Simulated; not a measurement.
System: NbSn₂.

Computed with an electronic-structure code: a formula put on the sites of a structure type, uncorrected energy per atom over the elements' standard states (H N O F Cl as gases), plane-wave PAW DFT, cell and atoms relaxed at 0 K and 0 GPa, spin start parallel or as listed, metals to 4 meV/atom. Level: PBE, no spin polarisation.

| setting | value |
| --- | --- |
| wave cutoff | 420 eV |

The names give the starting types; a cell can relax into another structure.

Predict the formation energy of each starting structure type. The cases: fluorite type; AlB2 type; cubic Laves (C15); Cu2Sb type.

The lowest is Cu2Sb type, at 0.054 eV/atom; the next, AlB2 type, is 0.265 eV/atom higher. In rising order: Cu2Sb type (0.054), AlB2 type (0.319), fluorite type (0.423), cubic Laves (C15) (0.894), in eV/atom. The volume per atom, in Å³, is 25.72 for fluorite type, 22.24 for AlB2 type, 23.77 for cubic Laves (C15) and 22.40 for Cu2Sb type. The final space group number is 225 for fluorite type, 191 for AlB2 type, 227 for cubic Laves (C15) and 129 for Cu2Sb type.

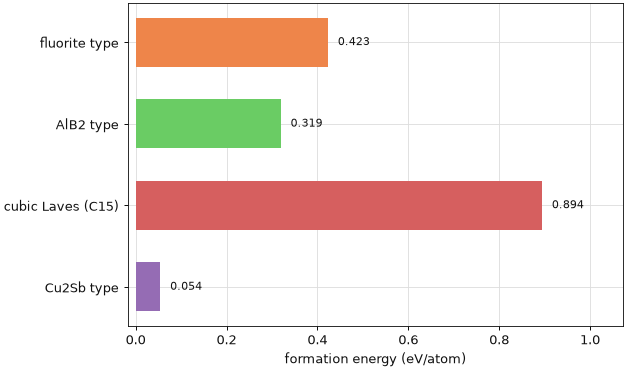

Limits of the calculation: no spin polarisation, a magnetic state may lie lower.

Run times: 4 timed runs behind this (PBE cell relaxation; inputs of 3 to 6 atoms) took 37 s to 3.5 min of wall time each, on one thread of Arm Neoverse V1. Launch command: `dft run input.yaml --threads 1 --pin off --max-ram 2560MiB --backend cpu --events-out ev --progress --plain --runs-dir out`. The hosts were shared, and the program was a development build.
